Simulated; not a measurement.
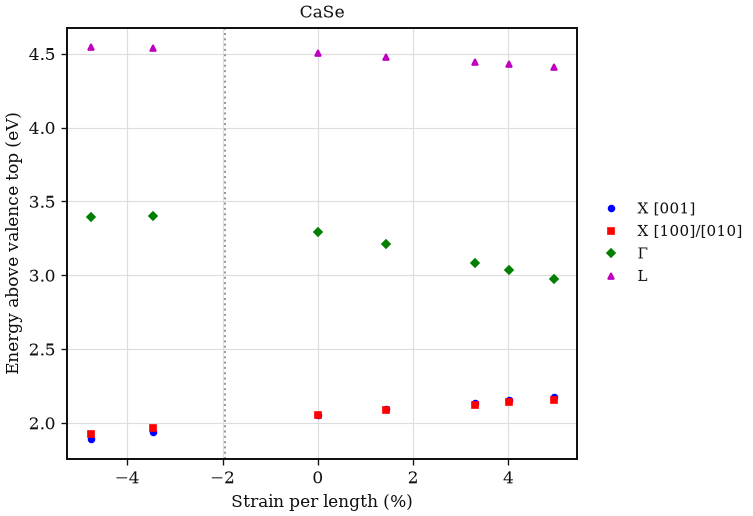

Lowest conduction level at each named k point, counted from the valence-band top at Γ. The names follow the standardised cell of this lattice; in reduced coordinates of the cell that was run, L is (0.5, 0.5, 0.5). One run is left out (dotted line).

System: rocksalt CaSe, space group Fm-3m (No. 225), 2 atoms in the primitive cell, relaxed with r2SCAN; unstrained, cubic a = 5.935 Å. The cell is strained along z with the other two lengths held; symmetry fixes the atoms. Points keep the names and reduced coordinates of the unstrained primitive cell. Computed with an electronic-structure code: PBE, built-in PAW set, no spin polarisation, no spin-orbit coupling, 8×8×8 k mesh, 420 eV cutoff.

```csv
strain,X [001] (eV),X [100]/[010] (eV),Γ (eV),L (eV)
−4.77 %,1.89,1.93,3.39,4.54
−3.46 %,1.94,1.97,3.40,4.54
0 %,2.06,2.06,3.29,4.50
+1.43 %,2.09,2.09,3.21,4.48
+3.29 %,2.14,2.12,3.09,4.44
+4.02 %,2.15,2.14,3.04,4.43
+4.95 %,2.17,2.16,2.97,4.41
```

### Estimate the values at −1.95 %.

Fits through the other points give 1.99 eV at X [001] (a parabola), 2.00 eV at X [100]/[010] (a straight line), 3.36 eV at Γ (a parabola) and 4.53 eV at L (a parabola). The run itself gives 2.00, 2.01, 3.37 and 4.53 eV, within 0.01 eV of the estimates.

The strain splits the threefold valence top at Γ, and levels count from its highest part. Spin-orbit coupling is left out, which matters for Se. LDA, GGA and most meta-GGA functionals understate gaps.

Timing: 8 timed runs behind this (PBE single point; inputs of 2 atoms) took 0.85 to 1.2 s of wall time each (median 0.97 s), on 2 to 4 threads of Arm Neoverse V1 (where recorded). Launch command of the longest: `dft run input.yaml --threads 4 --pin off --max-ram 3686MiB --backend cpu --events-out ev --progress --plain --runs-dir out`. Some hosts were shared with other jobs. The program was a development build.
